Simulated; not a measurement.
# Geometry relaxation of Ni3Si

System: Ni3Si (Im-3m, 4 atoms in the cell).
Method: DFT PBE, scalar-relativistic, plane waves, PAW, no spin polarisation.

The structure was made by a generator, so it may or may not be a known phase. Figures and captions count atoms from 1; the log counts them from 0 in places.

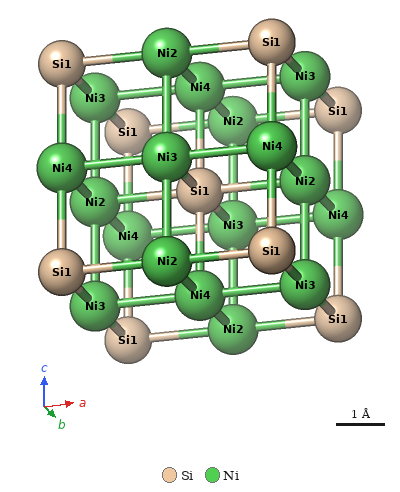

The input geometry (ball-and-stick view of the cell 2 times as large as that of the calculation, set on its symmetry axes, seen at an oblique angle; atoms are numbered from 1 in the order of the input). An atom can appear more than once, as a periodic image. Near neighbours in the periodic cell (some may lie outside the picture): Si has 6 Ni at 2.33 Å; Ni has 4 Ni at 2.33 Å and 2 Si at 2.33 Å.

Input file:
```yaml
crystal:
  lattice:
    - [-2.334938036, 2.334938036, 2.334938036]
    - [2.334938036, -2.334938036, 2.334938036]
    - [2.334938036, 2.334938036, -2.334938036]
  atoms:
    - { symbol: Si, position: [0.0, 0.0, 0.0] }
    - { symbol: Ni, position: [0.0, 0.5, 0.5] }
    - { symbol: Ni, position: [0.5, 0.0, 0.5] }
    - { symbol: Ni, position: [0.5, 0.5, 0.0] }
basis:
  ecutwfc: 420
kpoints:
  mp_grid: { grid: [14, 14, 14] }
hamiltonian:
  xc: pbe
scf:
  occupations: { method: gaussian, width: 0.1 }
output:
  forces: true
  stress: true
  eigenvalues: true
  write_density: true
  write_potential: true
  elf: true
  volumetric_format: npy
relax:
  adjacent_minimum: "off"
  f_tol: 0.01
  max_steps: 80
  cell: { stress_tol: 0.05 }
```

Run on 1 thread of Intel Xeon @ 2.50GHz (Skylake/Cascade Lake), 189 GiB of memory available, shared host.

Launch command:
```bash
dft run input.yaml --threads 1 --pin off --max-ram 2560MiB --backend cpu --events-out ev --progress --plain --runs-dir out
```

What the program printed:
```
Engine: dft, x86_64-unknown-linux-gnu
Pseudopotentials: kind: paw
Pseudopotential: Si, paw, valence charge 4, recommended cutoff 420 eV (normal), Si.paw
Pseudopotential: Ni, paw, valence charge 18, recommended cutoff 420 eV (normal), Ni.paw
Functional definition: PBE
  parameter kappa = 0.804
  parameter beta = 0.06672455060314922
  exchange = pbe_x(kappa = kappa, mu = beta*pi^2/3)
  correlation = pbe_c(beta = beta)
Crystal: 4 atoms, lattice volume = 50.920 Å³
Basis set: ecut = 420 eV, 959 PW (Γ), exchange–correlation on 60×60×60 points (8 copies of the dense FFT grid, shifted against one another)
Bands: 35, of which v1, the nominal top of the filled ones, is band 29 counted from 1 (28 counted from 0)
Symmetry: 48 space group operations
Space group: Im-3m (ITA 229), of the structure as read, at distance tolerance 3.7e-5 Å
k-points: 104 of 2744
Non-local potential: Si, projectors of the file, l = 0: 2, l = 1: 2, l = 2: 2
Non-local potential: Ni, projectors of the file, l = 0: 3, l = 1: 2, l = 2: 3, l = 3: 1
PAW form: soft (Blöchl's): semilocal exchange-correlation on the pseudo side does not see the compensation charge
PAW one-centre angular grid: Si, 110 points (default); XC on 64 Gauss nodes
PAW one-centre angular grid: Ni, 590 points (default); XC on 64 Gauss nodes
Initial density: superposition of atomic densities (neutral atoms: chi_scale 0, normalization atom), corrected by the library's trained network
Initial wavefunctions: pseudopotential atomic-orbital guess
Functional: x = pbe(κ = 0.804, μ = 0.2195149727645171), c = pbe(β = 0.06672455060314922)
SCF iter   1: F=—  HF=-18153.898606 eV  |F-HF|=—  |Δ(HF+E_count)|=         —  Δρ=8.07e-3  dr2=4.24e-3  ethr=1.77e-3  ⟨swp⟩=5.5  Hψ=13733  notcnv=0
preconditioner: auto → Kerker (q_TF=auto, 2.788 Å⁻¹)  [metal: Δε(μ)=0.016 eV  Ē_g=6.134 eV  σ=0.100 eV  W_gap=0.09  n_scr=18 (ndim 8)  ℏωp=30.3 eV  f_vac=0.000  D(μ)=4.63/eV (n_scr^D=54)]
SCF iter   2: F=—  HF=-18153.897797 eV  |F-HF|=—  |Δ(HF+E_count)|=   8.08e-4  Δρ=4.16e-3  dr2=1.34e-3  ethr=7.31e-6  ⟨swp⟩=2.0  Hψ=6455  notcnv=0
SCF iter   3: F=—  HF=-18153.897523 eV  |F-HF|=—  |Δ(HF+E_count)|=   2.74e-4  Δρ=7.82e-4  dr2=1.70e-4  ethr=2.32e-6  ⟨swp⟩=1.2  Hψ=3782  notcnv=0
SCF iter   4: F=—  HF=-18153.897498 eV  |F-HF|=—  |Δ(HF+E_count)|=   2.53e-5  Δρ=1.99e-4  dr2=1.57e-5  ethr=2.92e-7  ⟨swp⟩=2.0  Hψ=4928  notcnv=0
SCF iter   5: F=—  HF=-18153.897507 eV  |F-HF|=—  |Δ(HF+E_count)|=   9.34e-6  Δρ=7.90e-5  dr2=2.09e-6  ethr=2.71e-8  ⟨swp⟩=2.2  Hψ=5543  notcnv=0
SCF iter   6: F=—  HF=-18153.897507 eV  |F-HF|=—  |Δ(HF+E_count)|=   1.50e-7  Δρ=3.32e-5  dr2=4.10e-7  ethr=3.60e-9  ⟨swp⟩=1.2  Hψ=3623  notcnv=0
SCF iter   7: F=-18153.897507 eV  HF=-18153.897507 eV  |F-HF|=2.07e-8  |Δ(HF+E_count)|=   3.92e-8  Δρ=6.22e-6  dr2=1.43e-8  ethr=1.72e-10  ⟨swp⟩=10.9  Hψ=24913  notcnv=0
SCF 1 converged in 7 iterations: F = -18153.897507 eV  dr2 = 1.43e-8
  greatest PAW one-centre occupation: 1.001 electrons in one spin orbital (limit 2), on the Ni atom at site 2 (counted from 0), in its partial waves of l = 1
relax step   1: F+E_penalty+E_count = -18153.89750672 eV  Δ(F+E_penalty+E_count) = +0.000e0 eV  max|allowed force component| = 2.636e-29 eV/Å  Δτ_max = 0.0000 Å  P = +0.024 GPa  Ω = 50.920 Å³  (7 SCF iters, dr2 threshold 1.00e-7 eV, accepted)
Initial density: handed on by an earlier stage of this run
Initial wavefunctions: pseudopotential atomic-orbital guess (no wavefunctions were taken with the density)
iter 1 solved again at ethr=3.45e-7 eV; its pass at ethr=3.10e-3 eV (dr2=2.00e-4 eV) is discarded
SCF iter   1: F=—  HF=-18153.897501 eV  |F-HF|=—  |Δ(HF+E_count)|=         —  Δρ=5.05e-6  dr2=9.80e-9  ethr=3.45e-7  ⟨swp⟩=3.1  Hψ=23196  notcnv=0
eigensolver tolerance schedule: the retry pair's looser diagonalisation over-reported the residual by 20413.22 of it (diagonalisation noise at an unbounded share of the residual, at the tolerance the schedule requests for it); recorded, not acted on — ethr = c·dr2/N_el stays at c = 1.0e-1
preconditioner: auto → Kerker (q_TF=auto, 2.788 Å⁻¹)  [metal: Δε(μ)=0.011 eV  Ē_g=6.135 eV  σ=0.100 eV  W_gap=0.06  n_scr=18 (ndim 8)  ℏωp=30.3 eV  f_vac=0.000  D(μ)=4.76/eV (n_scr^D=54)]
SCF iter   2: F=—  HF=-18153.897507 eV  |F-HF|=—  |Δ(HF+E_count)|=   5.67e-6  Δρ=1.43e-6  dr2=1.31e-9  ethr=1.69e-11  ⟨swp⟩=3.4  Hψ=8370  notcnv=0
SCF iter   3: F=—  HF=-18153.897507 eV  |F-HF|=—  |Δ(HF+E_count)|=  1.35e-10  Δρ=7.33e-7  dr2=2.18e-10  ethr=2.26e-12  ⟨swp⟩=2.1  Hψ=5178  notcnv=0
SCF iter   4: F=—  HF=-18153.897507 eV  |F-HF|=—  |Δ(HF+E_count)|=  3.27e-11  Δρ=4.97e-7  dr2=8.27e-11  ethr=1.00e-12  ⟨swp⟩=2.5  Hψ=5646  notcnv=0
iter 5 did not close the SCF: its close was put off for the readings that it lacked (scf_convergence_deferred on its scf_iter line)
SCF iter   5: F=-18153.897507 eV  HF=-18153.897507 eV  |F-HF|=7.28e-12  |Δ(HF+E_count)|=  1.46e-11  Δρ=1.74e-7  dr2=1.39e-11  ethr=1.00e-12  ⟨swp⟩=1.0  Hψ=3640  notcnv=0
iter 6 did not close the SCF: its close was put off for the readings that it lacked (scf_convergence_deferred on its scf_iter line)
SCF iter   6: F=-18153.897507 eV  HF=-18153.897507 eV  |F-HF|=0.00e0  |Δ(HF+E_count)|=  7.28e-12  Δρ=5.64e-8  dr2=8.27e-13  ethr=1.00e-12  ⟨swp⟩=1.0  Hψ=3640  notcnv=0
iter 7 did not close the SCF: its close was put off for the readings that it lacked (scf_convergence_deferred on its scf_iter line)
SCF iter   7: F=-18153.897507 eV  HF=-18153.897507 eV  |F-HF|=7.28e-12  |Δ(HF+E_count)|=  3.64e-12  Δρ=7.85e-9  dr2=2.13e-14  ethr=1.00e-12  ⟨swp⟩=1.0  Hψ=3640  notcnv=0
iter 8 did not close the SCF: its close was put off for the readings that it lacked (scf_convergence_deferred on its scf_iter line)
SCF iter   8: F=-18153.897507 eV  HF=-18153.897507 eV  |F-HF|=1.09e-11  |Δ(HF+E_count)|=  3.64e-12  Δρ=4.42e-9  dr2=7.70e-15  ethr=1.00e-12  ⟨swp⟩=1.0  Hψ=3640  notcnv=0
SCF iter   9: F=-18153.897507 eV  HF=-18153.897507 eV  |F-HF|=7.28e-12  |Δ(HF+E_count)|=  7.28e-12  Δρ=8.12e-10  dr2=1.66e-16  ethr=1.00e-12  ⟨swp⟩=3.0  Hψ=11363  notcnv=0
SCF 2 converged in 9 iterations: F = -18153.897507 eV  dr2 = 1.66e-16
  greatest PAW one-centre occupation: 1.001 electrons in one spin orbital (limit 2), on the Ni atom at site 3 (counted from 0), in its partial waves of l = 1
relax step   2: F+E_penalty+E_count = -18153.89750674 eV  Δ(F+E_penalty+E_count) = -1.813e-8 eV  max|allowed force component| = 2.249e-29 eV/Å  Δτ_max = 0.0000 Å  P = +0.025 GPa  Ω = 50.920 Å³  stress off target by 2.47e-2 GPa  SCF on the basis re-selected at this cell (its energy is not comparable with the rows above)  (9 SCF iters)
```

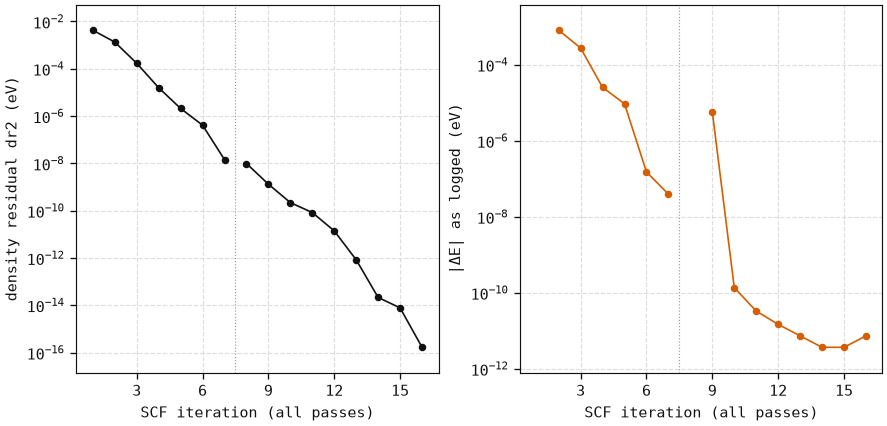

Convergence of the self-consistent field: density residual dr2 and size of the energy change against the SCF iteration. The dotted lines part the SCF passes of the relaxation: geometry steps, rejected trials and re-solves on a re-selected basis. The passes take 7 and 9 iterations.

```
basis re-selected at this cell: Δ(F+E_penalty+E_count) = -1.813e-8 eV, ΔP = +0.000 GPa vs the last step (what re-selecting the basis moved, of the pressure what is left beyond the Pulay correction that the steps carried, after the strain that the cell walked since its last selection, with what the two solves' SCF thresholds leave and, on support functions, any second-order correction that the steps lacked; it is no measure of the basis error at this ecutwfc). This SCF's stress stands 2.47e-2 GPa from its target on what of the cell is left free (relax.cell.stress_tol is 5.00e-2 GPa) and its largest allowed force component is 2.25e-29 eV/Å (relax.f_tol is 1.00e-2 eV/Å): within both
SCF converged after 9 iterations
Free energy (F): -18153.897507 eV
Harris-Foulkes:  -18153.897507 eV  (|F-HF|=7.28e-12)
Internal energy: -18153.873730 eV  (E = F + TS)
E sigma→0 (E₀):  -18153.885618 eV
Entropy (-TS):   -0.023777 eV (-5.944 meV/atom)
Fermi energy:    13.957846 eV
--- Per-component energies (eV) ---
  E_band       = -1019.343983
  E_kinetic    = 894.357368
  E_local      = -12599.291087  (includes V_loc(G=0)·N_el)
  E_nonlocal   = 1944.856759
  E_hartree    = 5357.741990
  E_xc         = -308.624253
  E_vxc        = -373.472297  (∫ρ·V_xc dr)
  E_paw        = -5414.100701  (= ΣΔE_a)
  E_vpaw       = -1601.280412  (= ΣTr[D̂ρ^β])
  E_aug_tail   = 0.001705  (compensation charges beyond the density's cutoff)
  E_ewald      = -8028.815511
  E_smearing   = -0.023777  (= −TS)
  E_closure    = 0.000000  (closes the sum)
  Σ components = -18153.897507   (vs F -18153.897507, Δ=0.00e0)
--- Forces (eV/Å), atoms counted from 1 ---
  atom   1  Si    -0.00000000    -0.00000000     0.00000000
  atom   2  Ni     0.00000000    -0.00000000    -0.00000000
  atom   3  Ni     0.00000000     0.00000000    -0.00000000
  atom   4  Ni     0.00000000     0.00000000    -0.00000000
  max |Σ_I F_I| component: 8.13e-29 eV/Å
--- Stress (GPa, compression-positive) ---
        0.024747       0.000000      -0.000000
       -0.000000       0.024747       0.000000
       -0.000000      -0.000000       0.024747
  P = ⅓ Tr σ = 0.0247 GPa (0.247 kbar)
--- Band table (eV; the first three rows and the last of 104) ---
  k-point 0: bands = ["-88.7441", "-88.7050", "-88.7050", "-49.2898", "-49.2898", "-49.2898", "-49.1730", "-49.1730", "-49.1730", "-48.9463", "-48.9463", "-48.9463", "3.4745", "10.5579", "10.5579", "10.5579", "10.6972", "11.1003", "11.1003", "12.8485", "12.8485", "13.2325", "13.2325", "13.2325", "13.8948", "13.8948", "13.8948", "14.3542", "14.3542", "14.3542", "14.9534", "18.9301", "18.9301", "18.9301", "19.0273"]
  k-point 1: bands = ["-88.7436", "-88.7055", "-88.7051", "-49.2899", "-49.2898", "-49.2897", "-49.1730", "-49.1703", "-49.1701", "-48.9492", "-48.9491", "-48.9463", "3.5399", "10.5381", "10.5426", "10.5891", "10.7056", "11.1103", "11.1218", "12.6459", "12.7691", "13.1741", "13.1864", "13.2134", "13.8566", "13.8735", "13.8798", "14.2895", "14.4434", "14.6415", "14.8606", "18.4149", "18.7662", "18.9654", "19.2549"]
  k-point 2: bands = ["-88.7424", "-88.7067", "-88.7051", "-49.2902", "-49.2897", "-49.2894", "-49.1731", "-49.1621", "-49.1617", "-48.9578", "-48.9575", "-48.9464", "3.7337", "10.3895", "10.4996", "10.6818", "10.7858", "11.1422", "11.1806", "12.2350", "12.5736", "13.0445", "13.1278", "13.1491", "13.7577", "13.8293", "13.8420", "14.1293", "14.6137", "14.6424", "15.2254", "17.4538", "18.3933", "19.0710", "19.8594"]
  k-point 103: bands = ["-88.7308", "-88.7308", "-88.6926", "-49.2923", "-49.2923", "-49.2923", "-49.1709", "-49.1709", "-49.1709", "-48.9465", "-48.9465", "-48.9465", "6.0985", "10.5061", "10.5061", "10.6997", "10.6997", "10.6997", "11.3378", "11.5030", "11.5030", "11.5030", "12.6756", "12.6756", "13.0135", "13.0135", "13.0135", "13.8676", "13.8676", "13.8676", "15.3878", "16.5297", "16.5297", "22.3098", "22.3098"]
--- Relaxed structure (1 steps of the walk, 1 accepted, 1 SCFs on fresh bases) ---
  F+E_penalty+E_count = -18153.89750674 eV   max|allowed force component| = 2.249e-29 eV/Å   (the final SCF, on the basis selected at the relaxed cell)
  cell:  # Å, volume = 50.9197 Å³
    - [-2.334938036, 2.334938036, 2.334938036]
    - [2.334938036, -2.334938036, 2.334938036]
    - [2.334938036, 2.334938036, -2.334938036]
  atoms:
    - { symbol: Si, position: [0.0, 0.0, 0.0] }
    - { symbol: Ni, position: [0.0, 0.5, 0.5] }
    - { symbol: Ni, position: [0.5, 0.0, 0.5] }
    - { symbol: Ni, position: [0.5, 0.5, 0.0] }
```

Trajectory as extended XYZ (Å, eV, eV/Å), 2 frames, from step=1 to step=2:
```
4
Lattice="-2.3349 2.3349 2.3349 2.3349 -2.3349 2.3349 2.3349 2.3349 -2.3349" Properties=species:S:1:pos:R:3:forces:R:3 step=1 energy=-18153.89751 pressure_GPa=0.02
Si    0.0000    0.0000    0.0000    0.0000   0.0000   0.0000
Ni    2.3349    0.0000    0.0000    0.0000   0.0000   0.0000
Ni    0.0000    2.3349    0.0000    0.0000   0.0000   0.0000
Ni    0.0000    0.0000    2.3349    0.0000   0.0000   0.0000
4
Lattice="-2.3349 2.3349 2.3349 2.3349 -2.3349 2.3349 2.3349 2.3349 -2.3349" Properties=species:S:1:pos:R:3:forces:R:3 step=2 energy=-18153.89751 pressure_GPa=0.02
Si    0.0000    0.0000    0.0000    0.0000   0.0000   0.0000
Ni    2.3349    0.0000    0.0000    0.0000   0.0000   0.0000
Ni    0.0000    2.3349    0.0000    0.0000   0.0000   0.0000
Ni    0.0000    0.0000    2.3349    0.0000   0.0000   0.0000
```

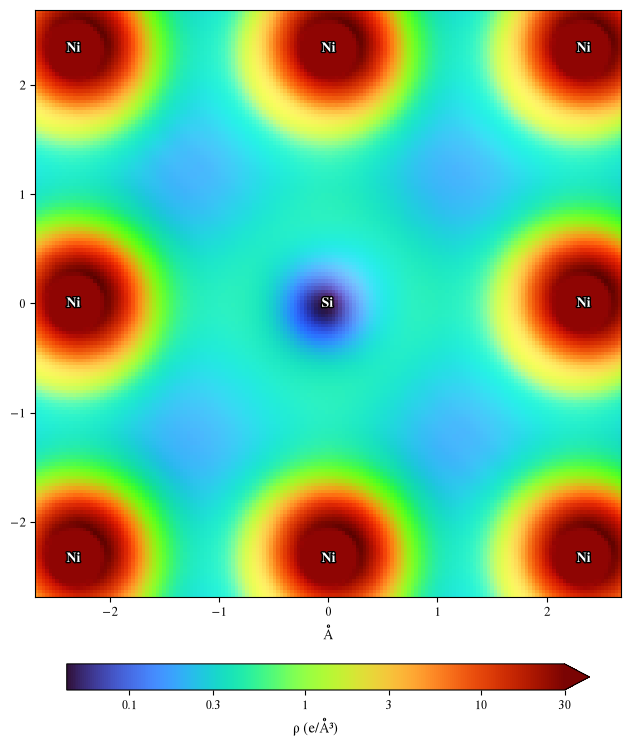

Valence electron density on the (100) plane of the conventional cell. The section cuts through Si and Ni sites. Si–Ni (2.33 Å): the density is about 0.43 e/Å³ at the midpoint. Ni–Ni (2.33 Å): the density is about 0.39 e/Å³ at the midpoint. Away from the nuclei the density in this plane falls to 0.18 e/Å³ at its lowest. The plotted fields are those of the smooth pseudo-waves, so they aren't physical inside the PAW spheres.

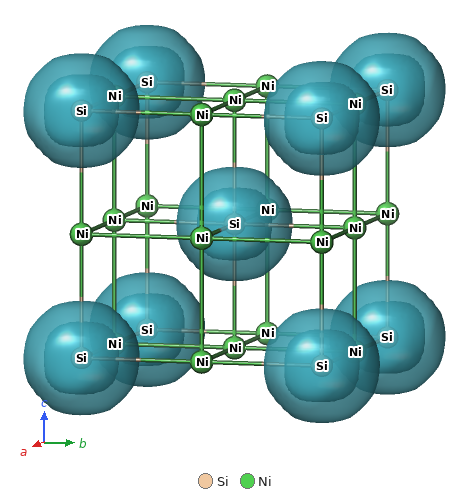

Isosurface of the ELF at 0.6 (cyan), seen slightly off an axis. Only the valence region is drawn (cores and ρ < 0.01 e/Å³ removed). Sticks mark near contacts. The outline is the cell set on symmetry axes. Along the contacts the grid gives the following. Si–Ni (2.33 Å): the ELF is about 0.45 at the midpoint. Ni–Ni (2.33 Å): the ELF is about 0.25 at the midpoint; no shared electron pair.

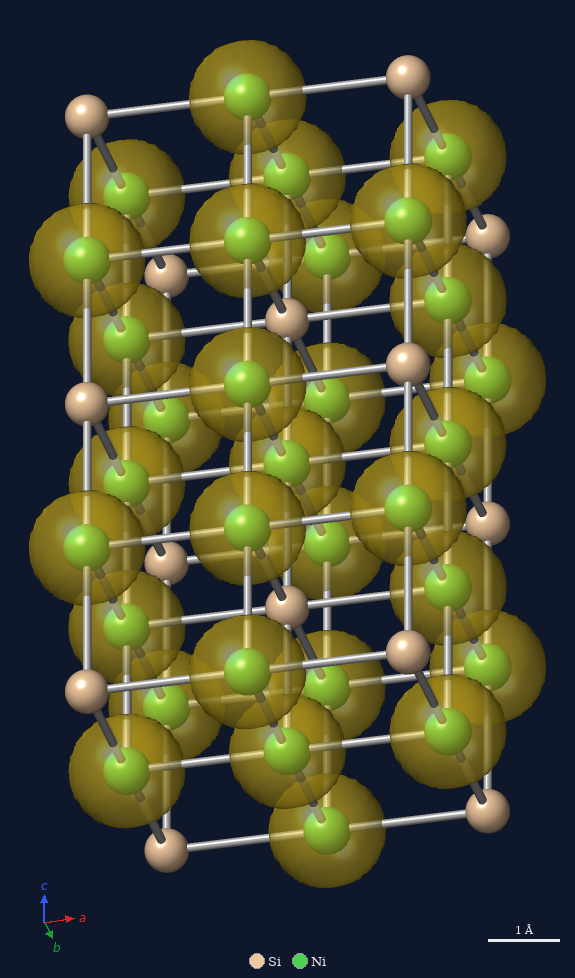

Isosurface of the valence charge density (pseudo) at 1 e/Å³ (yellow), seen at an oblique angle. Sticks mark near contacts. The outline is the cell set on symmetry axes. At this value the density breaks into separate islands; it holds about 75 % of the electrons treated as valence (semicore included). It is pinched off along the Si–Ni (2.33 Å) and Ni–Ni (2.33 Å) contacts. On the grid the lowest density along these lines, outside the cores, is 0.42 e/Å³ (Si–Ni, 2.33 Å) and 0.39 e/Å³ (Ni–Ni, 2.33 Å).

Results in brief:

| quantity | value |
| --- | --- |
| outcome | converged |
| space group (tolerance 0.01 Å) | Im-3m (229) |
| electrons treated | 58 |
| free energy | −18153.8975 eV |
| Fermi energy | 13.958 eV |
| gap on the k-point mesh | none (metallic) |
| pressure | 0.02 GPa |
| final volume | 50.92 Å³ |
| largest force (length of the vector) at the end | under 0.001 eV/Å |
| final cell | a = 4.044 Å, b = 4.044 Å, c = 4.044 Å, α = 109.47°, β = 109.47°, γ = 109.47° |
| wall time | 47 s |
| peak memory | 0.47 GiB |

Notes:

The run has no spin polarisation, so a magnetic state may lie lower.
